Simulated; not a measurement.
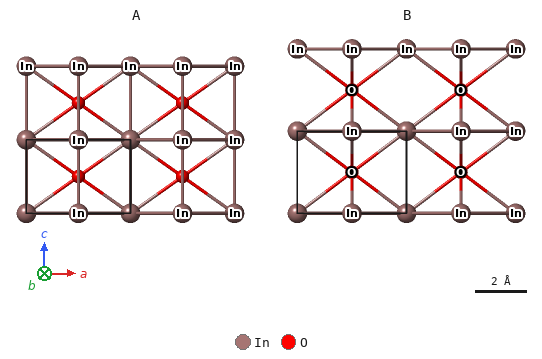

Two geometries of crystalline In₂O (a generated structure, set up in P4/mmm) (coarse preliminary run), drawn at one scale. One is the start of a relaxation, the other its converged end. The picture is a ball-and-stick view of the cell of the calculation, repeated 2 × 1 × 2 with one cell outlined, seen along the b axis.

The calculation used DFT PBE, scalar-relativistic, plane waves, PAW. (plane-wave cutoff 420 eV; k-point mesh 4 × 4 × 6; occupations gaussian; smearing width 0.1 eV; no spin polarisation; cell and atoms relaxed; force threshold 0.04 eV/Å; at most 70 steps)

Q: Which of the two is the end point?

A: Structure B is the relaxed one. After 4 accepted moves (6 points after the start) the energy has fallen by 195 meV per atom. All forces vanish by symmetry, so only the cell relaxes. The pressure goes from 18.76 to 0.17 GPa. The SCF was repeated twice at an unchanged geometry on a basis and grid sized afresh for the cell, which shifted the energy by 16.4 meV per atom at most. No atom moves by more than 0.005 Å relative to the cell. Cell: a = b 4.113 → 4.312 Å (+4.8 %), c 2.909 → 3.249 Å (+11.7 %). Volume +22.8 %. Some distances before and after: In–In 2.909 → 3.249 Å, In–O 2.519 → 2.700 Å, In–In 2.909 → 3.049 Å. The space group stays P4/mmm (No. 123).

Limits of the set-up: the k-point mesh is coarse for a cell with partly filled bands.

Timing: the PBE cell relaxation behind this (3 atoms in its input) took 10 s of wall time on one thread of Arm Neoverse V2, with a peak memory of 0.33 GiB. Launch command: `dft run input.yaml --threads 1 --pin off --max-ram 2048MiB --backend cpu --events-out ev --progress --plain --runs-dir out`. The host was shared, so the time is rough. The program was a development build.
